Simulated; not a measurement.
# NiP: what the fields show

```xyz
8
Lattice="5.0411 0.0000 0.0000 0.0000 0.0000 -5.0411 0.0000 5.0411 0.0000" Properties=species:S:1:pos:R:3 pbc="T T T"
Ni    2.5206    0.0000   -2.5206
Ni    0.0000    2.5206   -2.5206
Ni    0.0000    0.0000    0.0000
Ni    2.5206    2.5206    0.0000
P     1.2603    1.2603   -3.7808
P     3.7808    3.7808   -3.7808
P     3.7808    1.2603   -1.2603
P     1.2603    3.7808   -1.2603
```

Space group F-43m; started from the zincblende prototype, which need not be the ambient phase; the program warned that a starting moment wasn't kept; spin-polarised, but the moments vanished.

The calculation used an electronic-structure code, DFT PBE, scalar-relativistic, plane waves, PAW.

The density is the valence pseudo-density of a PAW calculation; it isn't the true density close to the nuclei.

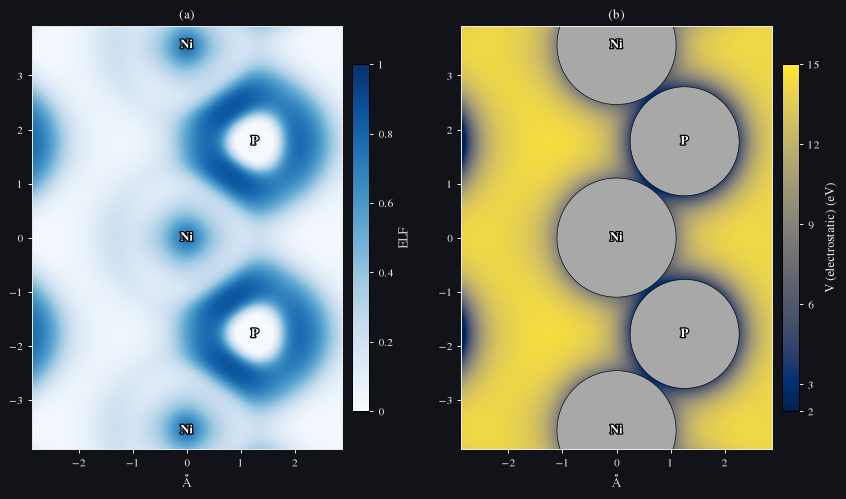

Figure 1. (a) ELF; (b) electrostatic potential (local pseudopotential plus Hartree) felt by an electron on the (101) plane of the conventional cell. Grey discs cover the atomic cores in the potential map.

What does the map show?

Answer. The plane passes through Ni and P nuclei.
Ni–P (2.18 Å): the ELF peaks at about 0.85 in the valence shell of P, 0.8 Å from its nucleus, and is about 0.55 at the midpoint.
The features right at Ni lie inside the PAW spheres, where the map follows smoothed inner orbitals and isn't to be read closely.
Outside the cores the potential energy rises away from the atoms and is highest about 2.2 Å from the nearest atoms; its zero is arbitrary.

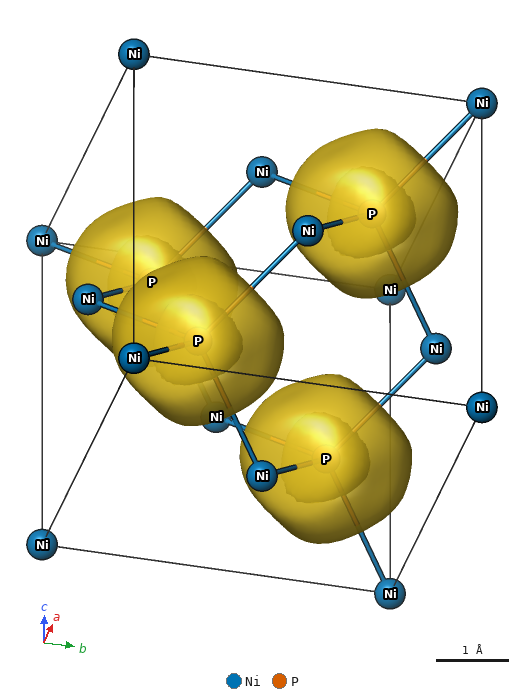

Figure 2. Isosurface of the ELF at 0.6 (yellow), seen at an oblique angle. Core shells and regions of very low density are left out. Sticks mark near contacts.

Where are the electrons localised?

Answer. The surface consists of four regions wrapped around P (the valence shell of each), counted in one cell of 8 atoms. Regions shared between cells count once.

Does the calculation give a band gap?

Answer. It has no gap at the Fermi level in this calculation.

What Bader charges does the calculation give?

Answer. Electrons move from Ni towards P. Bader charges: Ni +0.14 and P −0.14 e.

The run behind this (2 atoms in its input, 3 SCF iterations) took 22 s of wall time on 2 threads of Arm Neoverse V2, with a peak memory of 0.39 GiB. Launch command: `dft run input.yaml --threads 2 --pin off --max-ram 2662MiB --backend cpu --events-out ev --progress --plain --runs-dir out`. The host was shared, so the time is rough. The program was a development build.
